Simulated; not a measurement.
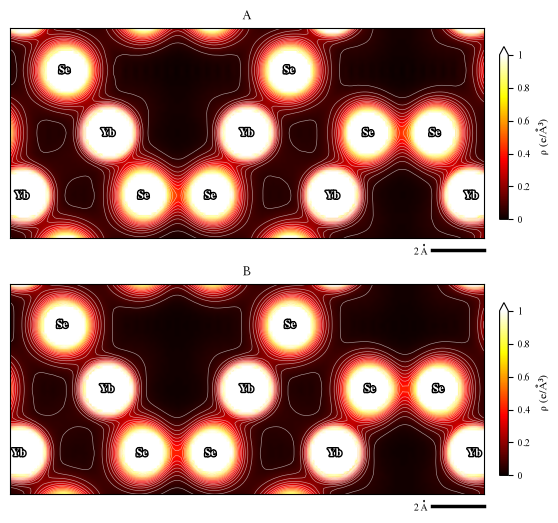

Yb₂Se₃. The valence pseudo-density of two cells that differ in size and shape, on the (110) plane of each (indices in the axes of the calculation cell), at one length scale and on one colour scale; one has 26.3 and the other 27.9 Å³ an atom.

Space group P6₃/mmc; a generated structure, not necessarily the stable one; computed without spin polarisation; no Hubbard U on the f states and no spin–orbit coupling.

These are results of an electronic-structure code, DFT PBE, scalar-relativistic, plane waves, PAW, not measurements.

Core electrons are frozen (PAW), and the valence fields are smoothed inside the atomic spheres.

The larger cell:

```
Yb Se
1.0
     4.28585    0.00000    0.00000
    -2.14293    3.71166    0.00000
     0.00000    0.00000   17.56521
Yb Se
4 6
Direct
  0.66667 0.33333 0.90326
  0.33333 0.66667 0.40326
  0.66667 0.33333 0.59674
  0.33333 0.66667 0.09674
  0.33333 0.66667 0.82509
  0.66667 0.33333 0.32509
  0.66667 0.33333 0.17491
  0.33333 0.66667 0.67491
  0.00000 0.00000 0.00000
  0.00000 0.00000 0.50000
```

The smaller cell: a = 4.185 Å, b = 4.185 Å, c = 17.315 Å, α = 90.00°, β = 90.00°, γ = 120.00°.

### Which panel shows the smaller cell, and what does the compression change?

Panel A is the smaller cell, by 6 % in volume. From the larger cell to the smaller, the shortest Yb–Se contact goes from 2.83 to 2.78 Å, and the density at its midpoint from 0.28 to 0.3 e/Å³; Se–Se goes from 2.64 to 2.57 Å, and the density at its midpoint from 0.41 to 0.44 e/Å³; the pressure goes from 0.0 to 3.1 GPa.

Wall times with 10 atoms in the input: PBE cell relaxation, 3.3 min; PBE fixed-volume relaxation, 3.4 min. They ran on one thread of Intel Xeon 6975P-C (Granite Rapids). Launch command: `dft run input.yaml --threads 1 --pin off --max-ram 2560MiB --backend cpu --events-out ev --progress --plain --runs-dir out`. Each time covers all that its run computed. The hosts were shared, and the program was a development build.
